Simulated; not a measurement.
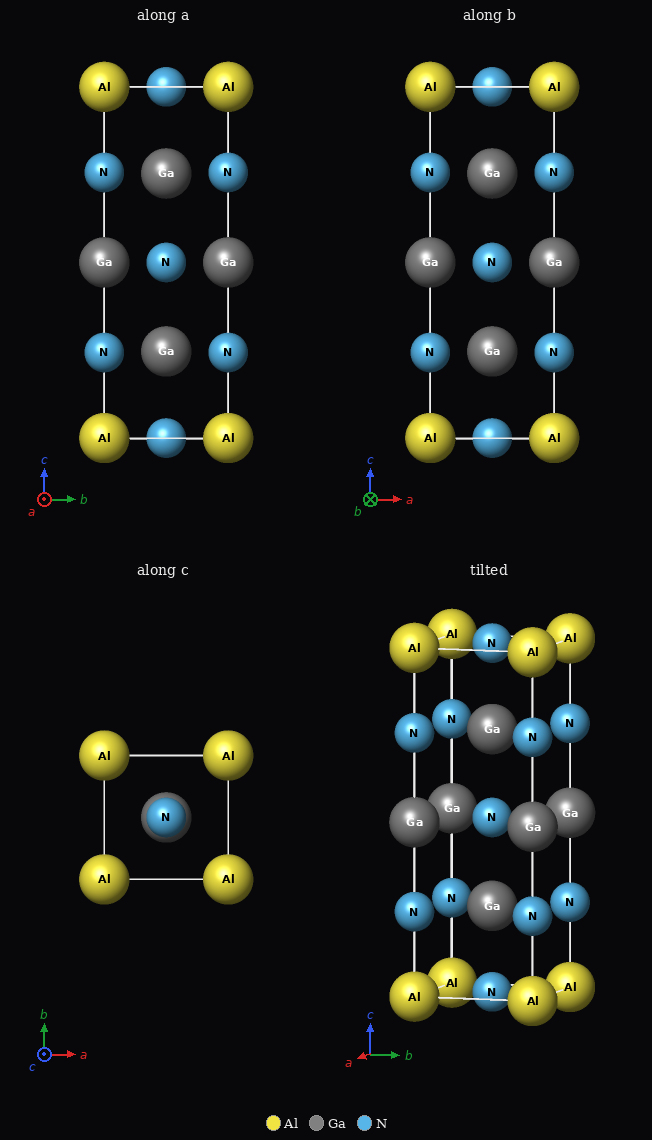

We look at a spheres-only model of the crystal along the a axis, along the b axis, along the c axis and slightly off an axis. The wireframe shows the conventional unit cell.

Lattice parameters: a = 2.984 Å, b = 2.984 Å, c = 8.457 Å, α = 90.00°, β = 90.00°, γ = 90.00°.

Reconstruct the structure as a table of Wyckoff sites, with free fractional coordinates to two decimals.

Space group P4/mmm (No. 123).
```json
{"atom": "Al", "site": "1a", "x": "0.00", "y": "0.00", "z": "0.00"}
{"atom": "Ga", "site": "2h", "x": "0.50", "y": "0.50", "z": "0.25"}
{"atom": "Ga", "site": "1b", "x": "0.00", "y": "0.00", "z": "0.50"}
{"atom": "N", "site": "2g", "x": "0.00", "y": "0.00", "z": "0.24"}
{"atom": "N", "site": "1d", "x": "0.50", "y": "0.50", "z": "0.50"}
{"atom": "N", "site": "1c", "x": "0.50", "y": "0.50", "z": "0.00"}
```

Starting structure: a structure type filled with these elements by a generator (whether the compound takes this form wasn't checked). It was relaxed with DFT PBE, scalar-relativistic, plane waves, PAW.

The PBE cell relaxation behind this (8 atoms in its input) took 12 s (wall time) on one thread of AMD EPYC 9B45 (Zen 5), with a peak memory of 0.51 GiB. Command: `dft run input.yaml --threads 1 --pin off --max-ram 2560MiB --backend cpu --events-out ev --progress --plain --runs-dir out`. The host was shared with other jobs. The program was a development build.
